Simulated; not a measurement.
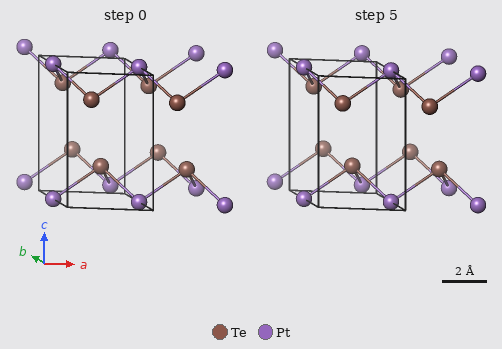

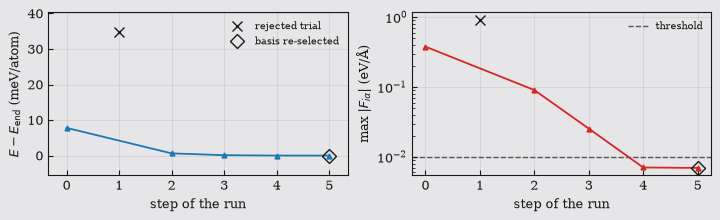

First and last geometry of a relaxation of crystalline Te2Pt (a generated structure, set up in C2/m), with the history of the run. Style: ball-and-stick. Shown: the cell of the calculation, reduced to other axes, repeated 2 × 2 × 1 with one cell outlined, slightly off an axis. Lengths and directions refer to the drawn axes.

Theory: DFT PBE, scalar-relativistic, plane waves, PAW; settings changed.

Input file:
```yaml
crystal:
  lattice:
    - [3.4688673792, -2.0051890308, 0.1565023447]
    - [3.4688673792, 2.0051890308, 0.1565023447]
    - [-0.2647458068, 0.0, 6.319341485]
  atoms:
    - { symbol: Te, position: [0.8327127335, 0.8327127335, 0.2157317285] }
    - { symbol: Te, position: [0.1672872665, 0.1672872665, 0.7842682715] }
    - { symbol: Pt, position: [0.5, 0.5, 0.0] }
basis:
  ecutwfc: 420
kpoints:
  mp_grid: { grid: [10, 10, 6] }
hamiltonian:
  xc: pbe
scf:
  occupations: { method: gaussian, width: 0.01 }
  n_extra_bands: 8
output:
  forces: true
  eigenvalues: true
  stress: true
relax:
  adjacent_minimum: "off"
  f_tol: 0.01
  max_steps: 30
  cell: { stress_tol: 0.1, fix: [volume] }
```

Command:
```bash
dft run input.yaml --threads 1 --pin off --max-ram 2560MiB --backend cpu --events-out ev --progress --plain --runs-dir out
```

Question: Read the history and describe the run.

Answer: It converged. The energy falls by 7.8 meV per atom in 3 accepted moves (5 points after the start). The largest force component goes from 0.38 to 0.0069 eV/Å. The pressure goes from 2.16 to −0.68 GPa. The line search rejected the trial step at point 1 of the run, counted from 0. At 1 point the geometry stayed and the basis and grid were re-selected for the new cell (energy shift of less than 0.05 meV per atom at most each time). The largest moves relative to the cell, 0.046 Å, are those of Te1 and Te2. Te2 goes along −c. Pt stays in place. The drawn cell changes at constant volume: a 4.010 → 4.063 Å (+1.3 %), b 4.010 → 4.065 Å (+1.4 %), c 6.325 → 6.159 Å (−2.6 %). Near-neighbour distances that change, for instance: Te1–Pt3 2.687 → 2.719 Å. The space group stays C2/m (No. 12). The run took 71 s on 1 thread of Intel(R) Xeon(R) 6975P-C (Granite Rapids), with other jobs on the host, peak memory 0.71 GiB.

Limits of the set-up: without a dispersion correction the spacing of layers or molecules that only dispersion holds together is unreliable.
